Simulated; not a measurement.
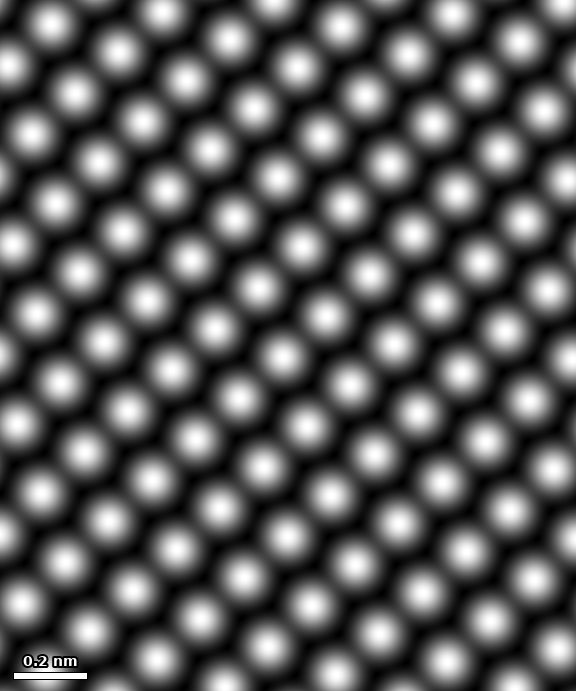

HAADF-like image of Ba (Fd-3m, No. 227). The image is simulated as a sum over atoms of Z^1.7, blurred by a 0.86 Å probe (no channelling). The probe carries 25 % of its weight in a tail 2.5 times as wide. The display is stretched by a gamma of 0.65; percentages refer to the linear signal. Model: the geometry relaxed with the program, DFT, PBEsol, plane waves (420 eV) with PAW, scalar-relativistic; the starting structure was generated, so it need not be a known form of this composition.

```
CELL_PARAMETERS angstrom
7.41182 0.00000 0.00000
0.00000 7.41182 0.00000
0.00000 0.00000 7.41182
ATOMIC_POSITIONS crystal
Ba 0.75000 0.75000 0.75000
Ba 0.00000 0.50000 0.00000
Ba 0.75000 0.25000 0.25000
Ba 0.00000 0.00000 0.50000
Ba 0.25000 0.75000 0.25000
Ba 0.50000 0.50000 0.50000
Ba 0.25000 0.25000 0.75000
Ba 0.50000 0.00000 0.00000
```

> Which beam direction gives this image, [211], [111], [001] or [210]? (Directions equivalent by symmetry count as one.)

[210]. The projected cells are 2.62 × 4.28 Å, 90° for [211]; 3.03 × 3.03 Å, 120° for [111]; 2.62 × 2.62 Å, 90° for [001]; 1.66 × 2.03 Å, 114° for [210], and the image repeats as the [210] one does.

Cost: the PBEsol relaxation behind this (2 atoms in its input) took 5.2 s of wall time on 2 threads (processor not recorded). The program was a development build.
